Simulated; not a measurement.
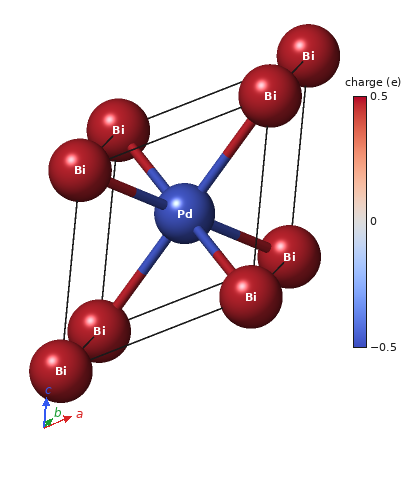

Ball-and-stick representation of a periodic structure, projected slightly off an axis. The lines enclose the simulation cell; boundary atoms appear with their images. The atoms of this BiPd cell are coloured by their Bader charge.

All computed values are from DFT PBE, scalar-relativistic, plane waves, PAW. Settings: a kinetic-energy cutoff of 420 eV, Brillouin-zone sampling on a 16×16×16 mesh, Gaussian smearing of 0.1 eV, no spin polarisation.

Question: Which element is the most positive, and which the most negative?

Answer: Most positive: Bi; most negative: Pd. Charges: about Bi +0.5 e; Pd -0.5 e.

Provenance: a structure type filled with these elements by a generator (whether the compound takes this form wasn't checked). Earlier steps of the study may have refined or changed the cell and positions. A calculation with the program used it as input.

The PBE single point behind this (2 atoms in its input) took 23 s of wall time on one thread of Arm Neoverse V2, with a peak memory of 0.44 GiB. The host was shared, so the time is rough. The program was a development build.
